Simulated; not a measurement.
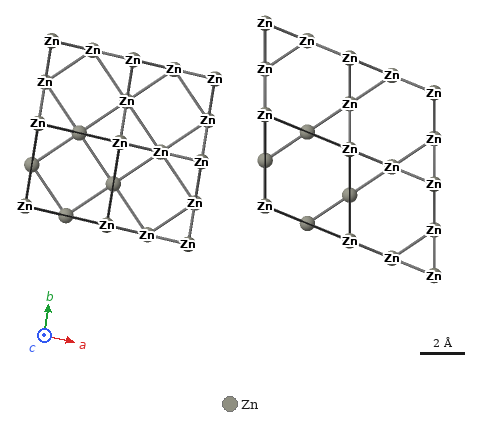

Two geometries of a crystal of Zn (built on the K_65 type) (coarse preliminary run), drawn at one scale. One is the start of a relaxation, the other its converged end. The picture is a ball-and-stick view of the cell of the calculation, repeated 2 × 2 × 1 with one cell outlined, seen along the c axis.

The calculation used DFT PBE, scalar-relativistic, plane waves, PAW. Set-up: plane-wave cutoff 420 eV; k-point mesh 4 × 4 × 4; occupations gaussian; smearing width 0.1 eV; no spin polarisation; cell and atoms relaxed; force threshold 0.04 eV/Å; at most 70 steps.

Which geometry has the lower energy?

The left one is the relaxed one. Case: K type (Cmmm, No. 65). The largest moves relative to the cell, 0.22 Å, are those of Zn atoms. The volume changes by +2.1 %, with a = b 4.231 → 3.877 Å (−8.4 %), c 5.324 → 6.004 Å (+12.8 %), γ 112.4° → 94.0°. Some distances before and after: Zn–Zn 3.515 → 2.836 Å, Zn–Zn 2.355 → 2.643 Å, Zn–Zn 2.662 → 2.559 Å, Zn–Zn 2.499 → 2.593 Å. Among the angles between lasting bonds that change: Zn–Zn–Zn 115.6° → 96.7°, Zn–Zn–Zn 122.2° → 131.6°, Zn–Zn–Zn 61.9° → 59.4°. The space group stays Cmmm (No. 65). After 8 accepted moves (10 points after the start) the energy has fallen by 208 meV per atom. The largest force component goes from 0.94 to 0.0064 eV/Å. Pressure: 8.91 GPa at the start and −0.18 GPa at the end. At 2 points the geometry stayed and the basis and grid were re-selected for the new cell (energy shift of 3.1 meV per atom at most each time).

Limits of the set-up: the k-point mesh may be coarse for a cell with partly filled bands.

Cost: the PBE cell relaxation behind this (5 atoms in its input) took 56 s on one thread (processor not recorded). The program was a development build.
